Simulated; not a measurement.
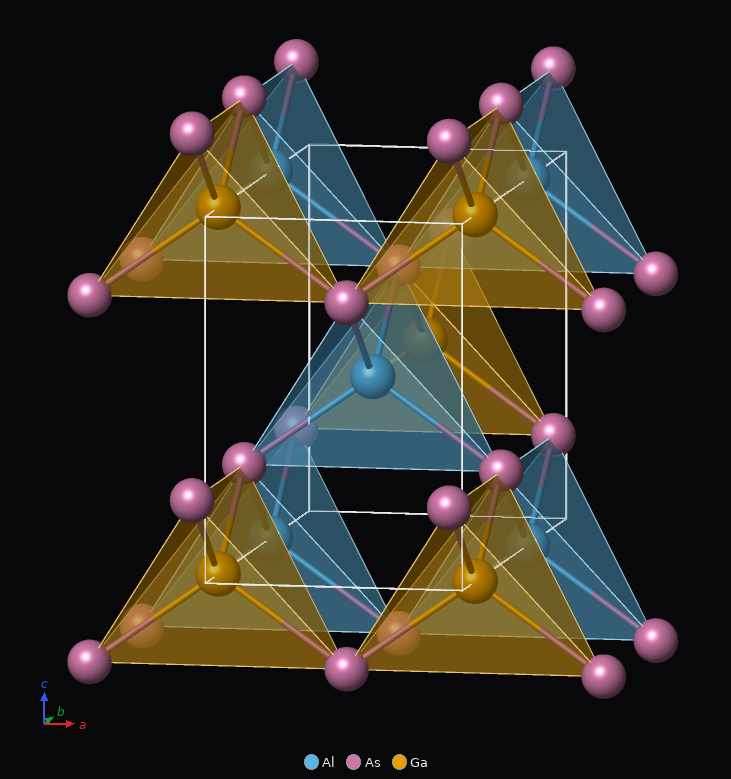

Drawn in the polyhedral manner and seen slightly off an axis. The parallelepiped is the conventional unit cell. A few atoms beyond the faces are included.

AlGaAs$_{2}$, space group Pmn2_1 (No. 31), a = 4.014 Å, b = 8.024 Å, c = 5.669 Å, α = 90.00°, β = 90.00°, γ = 90.00°. The model was built from a structure type filled with these elements by a generator (whether the compound takes this form wasn't checked). Earlier steps of the study, as a rule a relaxation of our own, may have changed the cell and positions, so they can lie some per cent off the listed ones. It went into a calculation with the program.

This one geometry was computed with an electronic-structure code (DFT, plane waves, PAW) at five levels of theory: PBE with spin-orbit coupling, PBE, PBE0, HSE06 and r2SCAN. It was relaxed beforehand with r2SCAN.

### Which level gives the highest pressure at this volume, and what does that say about its equilibrium volume?

Highest: PBE with spin-orbit coupling (2.3 GPa) and PBE (2.3 GPa), which points to the largest equilibrium volume. Lowest, with the smallest volume: PBE0 (0.3 GPa), HSE06 (0.5 GPa) and r2SCAN (0.0 GPa). Levels within 0.5 GPa of each other can't be told apart.

### How does the band gap change with the level of theory?

PBE with spin-orbit coupling: a gap of 1.09 eV, direct; PBE: a gap of 1.19 eV, direct; r2SCAN: a gap of 1.73 eV, direct; HSE06: a gap of 2.06 eV, direct; PBE0: a gap of 2.69 eV, direct.

### Collect the results in a table.

| level | cutoff (eV) | k-mesh of the run's cell | gap (eV) | pressure (GPa) |
| --- | --- | --- | --- | --- |
| PBE with spin-orbit coupling | 420 | 6×4×4 | 1.09 | 2.3 |
| PBE | 420 | 6×4×4 | 1.19 | 2.3 |
| PBE0 | 420 | 4×2×4 | 2.69 | 0.3 |
| HSE06 | 420 | 4×2×4 | 2.06 | 0.5 |
| r2SCAN | 500 | 6×4×4 | 1.73 | 0.0 |

Gaps are taken on the k-mesh, the band path or extra points of each run.

Timing: 5 timed runs behind this (inputs of 8 atoms) took 15 s to 2.3 min of wall time each (median 53 s), on 4 threads of AMD EPYC 7B13 (Zen 3). Among them: r2SCAN single point, 15 s; PBE band structure, 18 s; PBE0 single point, 2.3 min; HSE06 single point, 2.3 min. Launch command: `dft run input.yaml --threads 4 --pin off --max-ram 6451MiB --backend cpu --events-out ev --progress --plain --runs-dir out`. Each time covers all that its run computed. The hosts were shared, so the times are rough. The program was a development build.
